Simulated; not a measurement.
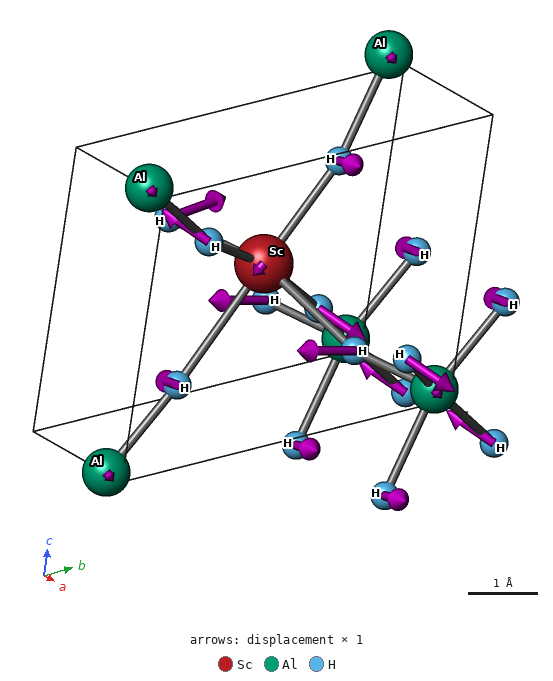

A relaxation of a crystal of ScAlH₆ (built on the MgZrF6-225 type type). The starting structure is drawn; purple arrows show the displacements (the part carried along by the change of the cell is left out), at their true length.

A ball-and-stick model of the cell of the calculation, reduced to other axes, seen slightly off an axis. Lengths and directions refer to the drawn axes.

Case: shaken.

Method: DFT, PBEsol, plane waves, PAW. (plane-wave cutoff 420 eV; k-point mesh 4 × 4 × 4; occupations fermi dirac; smearing width 0.05 eV; no spin polarisation; cell and atoms relaxed; force threshold 0.01 eV/Å; at most 120 steps)

Question: Atoms of which element are displaced furthest, and by how much?

Answer: Hydrogen: up to 1.38 Å, against 0.24 Å for scandium.

Question: What happened in the run?

Answer: After 39 accepted moves (45 points after the start) the energy has fallen by 2.174 eV per cell of the calculation. Largest force component: 3.1 eV/Å at the start, 0.0007 eV/Å at the end. Pressure: 2.36 GPa at the start and 0.00 GPa at the end. The line search rejected the trial steps at points 13, 27, 30, 38 of the run, counted from 0. At 2 points the geometry stayed and the basis and grid were re-selected for the new cell (energy shift of 0.1 meV per cell of the calculation at most each time). The largest move relative to the cell is that of an H atom, 1.38 Å roughly along [−2 3 −1]. By element the largest moves are H 1.38 Å, Sc 0.24 Å, Al 0.17 Å. The drawn cell changes as follows: a 5.141 → 5.069 Å (−1.4 %), b 5.157 → 3.864 Å (−25.1 %), c 5.173 → 5.843 Å (+13.0 %), α 61.4° → 41.1°, β 61.1° → 54.8°, γ 60.6° → 49.6°; the volume changes by −43.1 %. Among the contacts that change: H–Sc 5.594 → 2.033 Å, H–Sc 5.386 → 2.342 Å, H–Sc 4.235 → 2.218 Å, H–Sc 4.047 → 2.072 Å. New near contacts form, among them: Al–H (2.14 → 1.72 Å), H–Sc (3.90 → 2.23 Å), H–Sc (4.05 → 2.07 Å), H–Sc (4.23 → 2.22 Å). Bond angles that change, for instance: Sc–H–Al 164.2° → 97.5°, Sc–H–Al 176.2° → 128.8°, Sc–H–Al 170.0° → 126.5°. The space group stays P1 (No. 1). The run took 81 s on 4 threads of Arm Neoverse V1, with other jobs on the host, peak memory 0.47 GiB.
